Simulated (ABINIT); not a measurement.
## Hubbard response calculation of MnAs (part 2 of 2)

The same run, continued: MnAs (2 atoms in the cell); Kohn-Sham DFT of a periodic cell, PBEsol, DFT+U, unnamed-code PAW PBE default generated set, frozen core, spin-polarised (ABINIT 10.8.3); cutoff 380.96 eV, 4×4×4 k-mesh, fermi-dirac of 0.05 eV, collinear spins. The structure was made by swapping elements on the sites of another compound; it need not be a known phase. Some settings of this run were made unusual or wrong on purpose.

Geometry of the input (Å; fractional positions):
```
0.0000  2.6678  2.6678
2.6678  0.0000  2.6678
2.6678  2.6678  0.0000
Mn 0.5000  0.5000  0.5000
As 0.0000  0.0000  0.0000
```

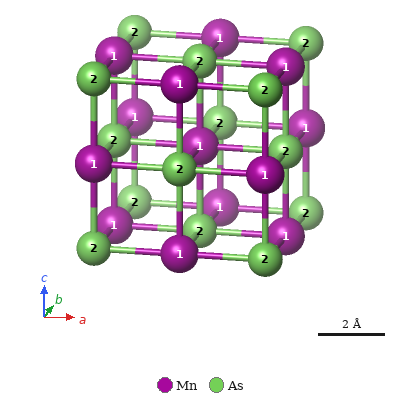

Figure 1. The structure (ball-and-stick view of the cell 4 times as large as that of the calculation, set on its symmetry axes, seen slightly off an axis; atoms are numbered from 1 in the order of the input).

### Log, continued
```
 URES      ii    nat       r_max    U(J)[eV]   U_ASA[eV]   U_inf[eV]
 URES       1      1     0.00000     0.06703     0.06402     0.05891
 URES       2      8    10.08300     0.23502     0.22445     0.20653
 URES       3     27    12.34910     0.25821     0.24659     0.22691
 URES       4     64    20.16590     0.26394     0.25207     0.23194
 URES       5    125    21.38920     0.26598     0.25402     0.23374
 URES       6    216    30.24890     0.26688     0.25488     0.23453

 ---------- calculate U, (J) end --------------

================================================================================

 ----iterations are completed or convergence reached----

 Mean square residual over all n,k,spin=   85.381E-09; max=  15.765E-07
 reduced coordinates (array xred) for    2 atoms
       0.500000000000      0.500000000000      0.500000000000
       0.000000000000      0.000000000000      0.000000000000
 rms dE/dt=  2.0084E-06; max dE/dt=  1.2439E-06; dE/dt below (all hartree)
    1       0.000001243923      0.000000814856      0.000000478866
    2      -0.000003124018     -0.000002925056     -0.000001856588

 cartesian coordinates (angstrom) at end:
    1      2.66783900822778     2.66783900822778     2.66783900822778
    2      0.00000000000000     0.00000000000000     0.00000000000000

 cartesian forces (hartree/bohr) at end:
    1     -0.00000008466879    -0.00000014695484    -0.00000028624498
    2      0.00000008466879     0.00000014695484     0.00000028624498
 frms,max,avg= 1.9209435E-07 2.8624498E-07   7.973E-08  5.691E-08  1.296E-07 h/b

 cartesian forces (eV/Angstrom) at end:
    1     -0.00000435384407    -0.00000755672170    -0.00001471930892
    2      0.00000435384407     0.00000755672170     0.00001471930892
 frms,max,avg= 9.8778887E-06 1.4719309E-05   4.100E-06  2.926E-06  6.662E-06 e/A
 length scales=  7.129736565400  7.129736565400  7.129736565400 bohr
              =  3.772894107592  3.772894107592  3.772894107592 angstroms
 Fermi (or HOMO) energy (hartree) =   0.14480   Average Vxc (hartree)=  -0.39013
 Magnetization (Bohr magneton)=  3.94683479E+00
 Total spin up =  1.69734174E+01   Total spin down =  1.30265826E+01
 Eigenvalues (hartree) for nkpt=  36  k points, SPIN UP:
 kpt#   1, nband= 20, wtk=  0.01563, kpt=  0.0000  0.0000  0.0000 (reduced coord)
  -2.83698   -1.69298   -1.69298   -1.69298   -1.14680   -1.14680   -1.14632   -1.14632
  -1.14632   -0.30830    0.03450    0.03450    0.03450    0.04238    0.04238    0.17989
   0.17989    0.17989    0.28878    0.48680
      occupation numbers for kpt#   1
   1.00000    1.00000    1.00000    1.00000    1.00000    1.00000    1.00000    1.00000
   1.00000    1.00000    1.00000    1.00000    1.00000    1.00000    1.00000    0.00000
   0.00000    0.00000    0.00000    0.00000
 prteigrs : prtvol=0 or 1, do not print more k-points.

 Eigenvalues (hartree) for nkpt=  36  k points, SPIN DOWN:
 kpt#   1, nband= 20, wtk=  0.01563, kpt=  0.0000  0.0000  0.0000 (reduced coord)
  -2.68410   -1.54229   -1.54229   -1.54229   -1.14746   -1.14746   -1.14709   -1.14709
  -1.14709   -0.30591    0.16544    0.16544    0.16716    0.16716    0.16716    0.17798
   0.17798    0.17798    0.31635    0.51391
      occupation numbers for kpt#   1
   1.00000    1.00000    1.00000    1.00000    1.00000    1.00000    1.00000    1.00000
   1.00000    1.00000    0.00001    0.00001    0.00001    0.00001    0.00001    0.00000
   0.00000    0.00000    0.00000    0.00000
 prteigrs : prtvol=0 or 1, do not print more k-points.

--- !EnergyTerms
iteration_state     : {dtset: 1, }
comment             : Components of total free energy in Hartree
kinetic             :  1.47816188391622E+01
hartree             :  6.48578264098126E+01
xc                  : -6.93715628232787E+00
Ewald energy        : -1.26627754236679E+02
psp_core            :  8.02708845135732E+00
local_psp           : -1.44886292525447E+02
PAW spherical_terms : -2.77871059710208E+01
internal            : -2.18571775315143E+02
'-kT*entropy'       : -3.11804951648242E-04
total_energy        : -2.18572087120095E+02
total_energy_eV     : -5.94764948521511E+03
...

--- !EnergyTermsDC
iteration_state     : {dtset: 1, }
comment             : '"Double-counting" decomposition of free energy'
band_energy         : -2.67478063522947E+01
Ewald energy        : -1.26627754236679E+02
psp_core            :  8.02708845135732E+00
xc_dc               : -6.36877189168169E+01
PAW spherical_terms : -9.55082288426620E+00
internal            : -2.18587013938700E+02
'-kT*entropy'       : -3.11804951648242E-04
total_energy_dc     : -2.18587325743651E+02
total_energy_dc_eV  : -5.94806414928657E+03
...

--- !EnergyTermsWithPAWCore
iteration_state     : {dtset: 1, }
comment             : 'Components of total free energy, including PAW core contributions'
Total energy        : -3.38146945170061E+03
Total energy DC     : -3.38148469032416E+03
Total energy (eV)   : -9.20144713292108E+04
Total energy DC (eV): -9.20148859932822E+04
...

 Cartesian components of stress tensor (hartree/bohr^3)
  sigma(1 1)=  2.64040273E-04  sigma(3 2)= -1.99873055E-10
  sigma(2 2)=  2.64039426E-04  sigma(3 1)=  1.43771356E-09
  sigma(3 3)=  2.64039767E-04  sigma(2 1)=  8.22461809E-10

-Cartesian components of stress tensor (GPa)         [Pressure= -7.7683E+00 GPa]
- sigma(1 1)=  7.76833303E+00  sigma(3 2)= -5.88046830E-06
- sigma(2 2)=  7.76830812E+00  sigma(3 1)=  4.22989934E-05
- sigma(3 3)=  7.76831815E+00  sigma(2 1)=  2.41976618E-05

================================================================================
== DATASET  2 ==================================================================

--- !DatasetInfo
iteration_state: {dtset: 2, }
dimensions: {natom: 2, nkpt: 36, mband: 20, nsppol: 2, nspinor: 1, nspden: 2, mpw: 648, }
cutoff_energies: {ecut:  14.0, pawecutdg:  28.0, }
electrons: {nelect:   3.00000000E+01, charge:   0.00000000E+00, occopt:   3.00000000E+00, tsmear:   1.83746611E-03, }
meta: {optdriver: 0, ionmov: 0, optcell: 0, iscf: 17, paral_kgb: 0, }
...

 Real(R)+Recip(G) space primitive vectors, cartesian coordinates (Bohr,Bohr^-1):
 R(1)=  0.0000000  5.0414851  5.0414851  G(1)= -0.0991771  0.0991771  0.0991771
 R(2)=  5.0414851  0.0000000  5.0414851  G(2)=  0.0991771 -0.0991771  0.0991771
 R(3)=  5.0414851  5.0414851  0.0000000  G(3)=  0.0991771  0.0991771 -0.0991771
 Unit cell volume ucvol=  2.5627453E+02 bohr^3
 Angles (23,13,12)=  6.00000000E+01  6.00000000E+01  6.00000000E+01 degrees

 Coarse grid specifications (used for wave-functions):

 getcut: wavevector=  0.0000  0.0000  0.0000  ngfft=  27  27  27
         ecut(hartree)=     14.000   => boxcut(ratio)=   2.16826

 Fine grid specifications (used for densities):

 getcut: wavevector=  0.0000  0.0000  0.0000  ngfft=  36  36  36
         ecut(hartree)=     28.000   => boxcut(ratio)=   2.11975
--------------------------------------------------------------------------------

-inwffil : will read wavefunctions from disk file runi_DS2_WFK

 ******************************************
 DFT+U Method used: FLL
 ******************************************

================================================================================

--- !BeginCycle
iteration_state: {dtset: 2, }
solver: {iscf: 17, nstep: 75, nline: 4, wfoptalg: 10, }
tolerances: {tolvrs: 1.00E-03, }
...

     iter   Etot(hartree)      deltaE(h)  residm     nres2   difmagsph maxmagsph
 ETOT  1  -218.55897187502    -2.186E+02 1.588E-06 9.276E-03 3.922E+00 3.922E+00
 ETOT  2  -218.55898063740    -8.762E-06 7.033E-07 1.151E-02 3.795E-03 3.918E+00
 ETOT  3  -218.55899139572    -1.076E-05 6.341E-06 2.936E-03 4.185E-03 3.914E+00
 ETOT  4  -218.55899744564    -6.050E-06 7.075E-06 4.469E-03 3.239E-03 3.911E+00
 ETOT  5  -218.55900094993    -3.504E-06 3.184E-06 1.917E-04 4.683E-03 3.906E+00

 At SCF step    5       nres2   =  1.92E-04 < tolvrs=  1.00E-03 =>converged.

 Cartesian components of stress tensor (hartree/bohr^3)
  sigma(1 1)=  3.55238773E-04  sigma(3 2)=  1.55627926E-09
  sigma(2 2)=  3.55230676E-04  sigma(3 1)= -4.47812413E-09
  sigma(3 3)=  3.55234362E-04  sigma(2 1)=  6.85201588E-10

--- !ResultsGS
iteration_state: {dtset: 2, }
comment   : Summary of ground state results
lattice_vectors:
- [  0.0000000,   5.0414851,   5.0414851, ]
- [  5.0414851,   0.0000000,   5.0414851, ]
- [  5.0414851,   5.0414851,   0.0000000, ]
lattice_lengths: [   7.12974,    7.12974,    7.12974, ]
lattice_angles: [ 60.000,  60.000,  60.000, ] # degrees, (23, 13, 12)
lattice_volume:   2.5627453E+02
convergence: {deltae: -3.504E-06, res2:  1.917E-04, residm:  3.184E-06, diffor: null, }
etotal    :  -2.18559001E+02
entropy   :   0.00000000E+00
fermie    :   1.44289360E-01
cartesian_stress_tensor: # hartree/bohr^3
- [  3.55238773E-04,   6.85201588E-10,  -4.47812413E-09, ]
- [  6.85201588E-10,   3.55230676E-04,   1.55627926E-09, ]
- [ -4.47812413E-09,   1.55627926E-09,   3.55234362E-04, ]
pressure_GPa:  -1.0451E+01
xred      :
- [  5.0000E-01,   5.0000E-01,   5.0000E-01, Mn]
- [  0.0000E+00,   0.0000E+00,   0.0000E+00, As]
cartesian_forces: # hartree/bohr
- [  4.55979574E-07,   1.26614426E-07,   5.67507915E-07, ]
- [ -4.55979574E-07,  -1.26614426E-07,  -5.67507915E-07, ]
force_length_stats: {min:   7.38927479E-07, max:   7.38927479E-07, mean:   7.38927479E-07, }
...

 Integrated electronic and magnetization densities in atomic spheres:
 ------------------------------------------------------------------------------------------------------------
 Radius=ratsph(iatom), smearing ratsm=  0.0000. Diff(up-dn)=approximate z local magnetic moment.
    Atom    Radius    up_density   dn_density  Total(up+dn)  Diff(up-dn)
    1 Mn   2.63806     9.003928     5.097698     14.101626     3.906230
    2 As   2.63806     6.993492     7.132523     14.126015    -0.139031
 ------------------------------------------------------------------------------------------------------------
  Sum:                15.997420    12.230221     28.227641     3.767199
 Total magnetization (from the atomic spheres):                3.767199
 Total magnetization (exact up - dn):                          3.829273

 ---------- DFT+U DATA ---------------------------------------------------

 ====== For Atom     1, occupations for correlated orbitals. lpawu =   2

 Atom   1. Occ. for lpawu and for spin  1 =   4.51045
 Atom   1. Occ. for lpawu and for spin  2 =   0.72791
 => On atom   1,  local Mag. for lpawu is       -3.782537

 == Occupation matrix for correlated orbitals:

 Occupation matrix for spin  1
     0.93351   -0.00000    0.00000   -0.00000   -0.00000
    -0.00000    0.93351   -0.00000   -0.00000   -0.00000
     0.00000   -0.00000    0.85496   -0.00000   -0.00000
    -0.00000   -0.00000   -0.00000    0.93351   -0.00000
    -0.00000   -0.00000   -0.00000   -0.00000    0.85496

 Occupation matrix for spin  2
     0.08538   -0.00000    0.00000    0.00000    0.00000
    -0.00000    0.08538    0.00000    0.00000    0.00000
     0.00000    0.00000    0.23588    0.00000   -0.00000
     0.00000    0.00000    0.00000    0.08538    0.00000
     0.00000    0.00000   -0.00000    0.00000    0.23588

 ---------- calculate U, (J) start ----------

 All pawujat  ok and equal to   1
 macro_uj=4 and nspden=2, Hunds J determination -- L. MacEnulty August 2021

*********************************************************************
************************  Linear Response J  ************************

 Info printed for perturbed atom:    1

  Perturbations         Magnetizations
 --------------- -----------------------------
    beta  [eV]     Unscreened      Screened
 --------------- -----------------------------
   0.0000000000   3.8562932065   3.8562932065
   0.1000000000   3.8297806957   3.7774285877

                    Scalar response functions:
                    Chi0 [eV^-1]:     -0.58917
                    Chi [eV^-1]:      -0.78865

 The scalar J from the two-point regression scheme is   0.42932 eV.
*********************************************************************
*********************************************************************
Note: For more reliable linear regressions of the response
matrices, it is advised that you have more than two points.
See the LRUJ protocol for more information.

 URES      ii    nat       r_max    U(J)[eV]   U_ASA[eV]   U_inf[eV]
 URES       1      1     0.00000     0.10733     0.10250     0.09432
 URES       2      8    10.08300     0.37631     0.35939     0.33070
 URES       3     27    12.34910     0.41344     0.39484     0.36332
 URES       4     64    20.16590     0.42261     0.40361     0.37138
 URES       5    125    21.38920     0.42588     0.40673     0.37426
 URES       6    216    30.24890     0.42733     0.40811     0.37553

 ---------- calculate U, (J) end --------------

================================================================================

 ----iterations are completed or convergence reached----

 Mean square residual over all n,k,spin=   16.772E-08; max=  31.839E-07
 reduced coordinates (array xred) for    2 atoms
       0.500000000000      0.500000000000      0.500000000000
       0.000000000000      0.000000000000      0.000000000000
 rms dE/dt=  4.1994E-06; max dE/dt=  6.7775E-06; dE/dt below (all hartree)
    1      -0.000002028441     -0.000003542276     -0.000002144577
    2       0.000004970374      0.000006777518      0.000003729701

 cartesian coordinates (angstrom) at end:
    1      2.66783900822778     2.66783900822778     2.66783900822778
    2      0.00000000000000     0.00000000000000     0.00000000000000

 cartesian forces (hartree/bohr) at end:
    1      0.00000045597957     0.00000012661443     0.00000056750791
    2     -0.00000045597957    -0.00000012661443    -0.00000056750791
 frms,max,avg= 4.2661998E-07 5.6750791E-07  -9.315E-08 -6.406E-08 -2.277E-07 h/b

 cartesian forces (eV/Angstrom) at end:
    1      0.00002344741246     0.00000651077557     0.00002918243032
    2     -0.00002344741246    -0.00000651077557    -0.00002918243032
 frms,max,avg= 2.1937681E-05 2.9182430E-05  -4.790E-06 -3.294E-06 -1.171E-05 e/A
 length scales=  7.129736565400  7.129736565400  7.129736565400 bohr
              =  3.772894107592  3.772894107592  3.772894107592 angstroms
 Fermi (or HOMO) energy (hartree) =   0.14429   Average Vxc (hartree)=  -0.39035
 Magnetization (Bohr magneton)=  3.82927273E+00
 Total spin up =  1.69146364E+01   Total spin down =  1.30853636E+01
 Eigenvalues (hartree) for nkpt=  36  k points, SPIN UP:
 kpt#   1, nband= 20, wtk=  0.01563, kpt=  0.0000  0.0000  0.0000 (reduced coord)
  -2.83391   -1.68947   -1.68947   -1.68947   -1.15014   -1.15014   -1.14965   -1.14965
  -1.14965   -0.30934    0.04415    0.04415    0.04415    0.05217    0.05217    0.17851
   0.17851    0.17851    0.28851    0.48920
      occupation numbers for kpt#   1
   1.00000    1.00000    1.00000    1.00000    1.00000    1.00000    1.00000    1.00000
   1.00000    1.00000    1.00000    1.00000    1.00000    1.00000    1.00000    0.00000
   0.00000    0.00000    0.00000    0.00000
 prteigrs : prtvol=0 or 1, do not print more k-points.

 Eigenvalues (hartree) for nkpt=  36  k points, SPIN DOWN:
 kpt#   1, nband= 20, wtk=  0.01563, kpt=  0.0000  0.0000  0.0000 (reduced coord)
  -2.68524   -1.54382   -1.54382   -1.54382   -1.15071   -1.15071   -1.15035   -1.15035
  -1.15035   -0.30717    0.15757    0.15757    0.15988    0.15988    0.15988    0.17676
   0.17676    0.17676    0.31497    0.51301
      occupation numbers for kpt#   1
   1.00000    1.00000    1.00000    1.00000    1.00000    1.00000    1.00000    1.00000
   1.00000    1.00000    0.00073    0.00073    0.00021    0.00021    0.00021    0.00000
   0.00000    0.00000    0.00000    0.00000
 prteigrs : prtvol=0 or 1, do not print more k-points.

--- !EnergyTerms
iteration_state     : {dtset: 2, }
comment             : Components of total free energy in Hartree
kinetic             :  1.47821855023404E+01
hartree             :  6.48417956951244E+01
xc                  : -6.93453655250730E+00
Ewald energy        : -1.26627754236679E+02
psp_core            :  8.02708845135732E+00
local_psp           : -1.44866629527940E+02
PAW spherical_terms : -2.77954049245167E+01
internal            : -2.18573255592821E+02
'-kT*entropy'       : -5.10955657180424E-04
total_energy        : -2.18573766548478E+02
total_energy_eV     : -5.94769518478952E+03
...

--- !EnergyTermsDC
iteration_state     : {dtset: 2, }
comment             : '"Double-counting" decomposition of free energy'
band_energy         : -2.67371077724637E+01
Ewald energy        : -1.26627754236679E+02
psp_core            :  8.02708845135732E+00
xc_dc               : -6.36721979902307E+01
PAW spherical_terms : -9.54851844626119E+00
internal            : -2.18558489994278E+02
'-kT*entropy'       : -5.10955657180424E-04
total_energy_dc     : -2.18559000949935E+02
total_energy_dc_eV  : -5.94729339238440E+03
...

--- !EnergyTermsWithPAWCore
iteration_state     : {dtset: 2, }
comment             : 'Components of total free energy, including PAW core contributions'
Total energy        : -3.38147113112899E+03
Total energy DC     : -3.38145636553045E+03
Total energy (eV)   : -9.20145170287852E+04
Total energy DC (eV): -9.20141152363801E+04
...

 Cartesian components of stress tensor (hartree/bohr^3)
  sigma(1 1)=  3.55238773E-04  sigma(3 2)=  1.55627926E-09
  sigma(2 2)=  3.55230676E-04  sigma(3 1)= -4.47812413E-09
  sigma(3 3)=  3.55234362E-04  sigma(2 1)=  6.85201588E-10

-Cartesian components of stress tensor (GPa)         [Pressure= -1.0451E+01 GPa]
- sigma(1 1)=  1.04514855E+01  sigma(3 2)=  4.57873166E-05
- sigma(2 2)=  1.04512473E+01  sigma(3 1)= -1.31750961E-04
- sigma(3 3)=  1.04513558E+01  sigma(2 1)=  2.01593267E-05

== END DATASET(S) ==============================================================
================================================================================

 -outvars: echo values of variables after computation  --------
            acell      7.1297365654E+00  7.1297365654E+00  7.1297365654E+00 Bohr
           etotal1    -2.1858732574E+02
           etotal2    -2.1855900095E+02
            fcart1    -8.4668786704E-08 -1.4695483985E-07 -2.8624498453E-07
                       8.4668786704E-08  1.4695483985E-07  2.8624498453E-07
            fcart2     4.5597957447E-07  1.2661442616E-07  5.6750791496E-07
                      -4.5597957447E-07 -1.2661442616E-07 -5.6750791496E-07
            rprim      0.0000000000E+00  7.0710678120E-01  7.0710678120E-01
                       7.0710678120E-01  0.0000000000E+00  7.0710678120E-01
                       7.0710678120E-01  7.0710678120E-01  0.0000000000E+00
           strten1     2.6404027304E-04  2.6403942610E-04  2.6403976703E-04
                      -1.9987305482E-10  1.4377135647E-09  8.2246180875E-10
           strten2     3.5523877262E-04  3.5523067577E-04  3.5523436170E-04
                       1.5562792601E-09 -4.4781241333E-09  6.8520158763E-10
           xangst      2.6678390082E+00  2.6678390082E+00  2.6678390082E+00
                       0.0000000000E+00  0.0000000000E+00  0.0000000000E+00
             xred      5.0000000000E-01  5.0000000000E-01  5.0000000000E-01
                       0.0000000000E+00  0.0000000000E+00  0.0000000000E+00
 Calculation completed.
```

### File lruj.log
```
.Version 10.8.3 of LRUJ
--------------------------------------------------------|---------------------------------------
 Linear:        -0.5733183    -0.7220424     0.3592717  |    0.0009150    0.0038454    0.0078837
*************************************************************************************************
*************************************************************************************************
```

Timing: the ABINIT run behind this (2 atoms in its input) took 3.9 min (wall time) on one thread of Arm Neoverse V2. The host was shared with other jobs, which can slow a run.
